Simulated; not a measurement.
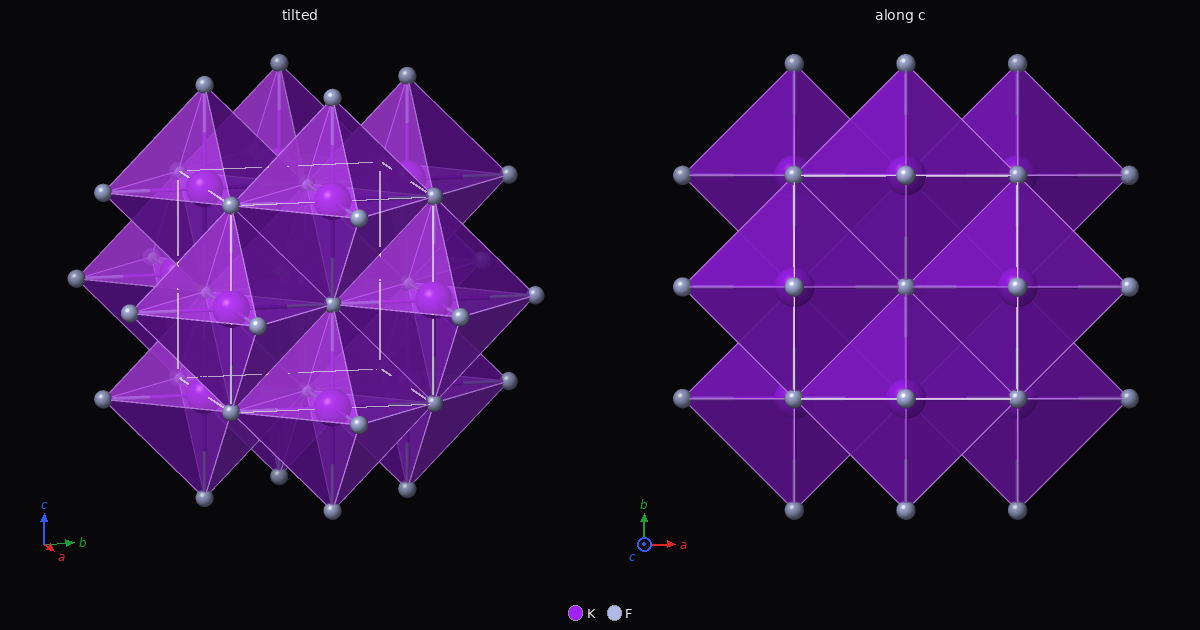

Crystal structure, polyhedral style, seen slightly off an axis and along the c axis. The wireframe shows the conventional unit cell. Some neighbours outside the box are added.

KF, rock salt (NaCl type), space group Fm-3m (No. 225), a = 5.421 Å, b = 5.421 Å, c = 5.421 Å, α = 90.00°, β = 90.00°, γ = 90.00°. The model was built from a random cell made by a generator, so it need not be a real form of the compound. Earlier steps of the study, as a rule a relaxation of our own, may have changed the cell and positions, so they can lie some per cent off the listed ones. It went into a calculation with the program.

This one geometry was computed with an electronic-structure code (DFT, plane waves, PAW) at three levels of theory: PBE, LDA and r2SCAN.

Q: Which level gives the highest pressure at this volume, and what does that say about its equilibrium volume?

A: Highest: PBE (0.0 GPa), which points to the largest equilibrium volume. Lowest, with the smallest volume: LDA (-4.4 GPa). Levels within 0.5 GPa of each other can't be told apart.

Q: How does the band gap change with the level of theory?

A: LDA: a gap of 5.60 eV, direct; PBE: a gap of 5.96 eV, direct; r2SCAN: a gap of 6.61 eV, direct.

Q: Collect the results in a table.

A:
| level | cutoff (eV) | k-mesh of the run's cell | gap (eV) | pressure (GPa) |
| --- | --- | --- | --- | --- |
| PBE | 420 | 8×8×8 | 5.96 | 0.0 |
| LDA | 420 | 8×8×8 | 5.60 | -4.4 |
| r2SCAN | 500 | 8×8×8 | 6.61 | -1.8 |

Gaps are taken on the k-mesh, the band path or extra points of each run.

Wall time of the runs with 2 atoms in the input: LDA single point, 8.5 s; PBE single point, 8.6 s; r2SCAN single point, 12 s. They ran on one thread of AMD EPYC 7B13 (Zen 3). Launch command: `dft run input.yaml --threads 1 --pin off --max-ram 2560MiB --backend cpu --events-out ev --progress --plain --runs-dir out`. The times give a sense of scale, and aren't a controlled comparison. The hosts were shared with other jobs. The program was a development build.
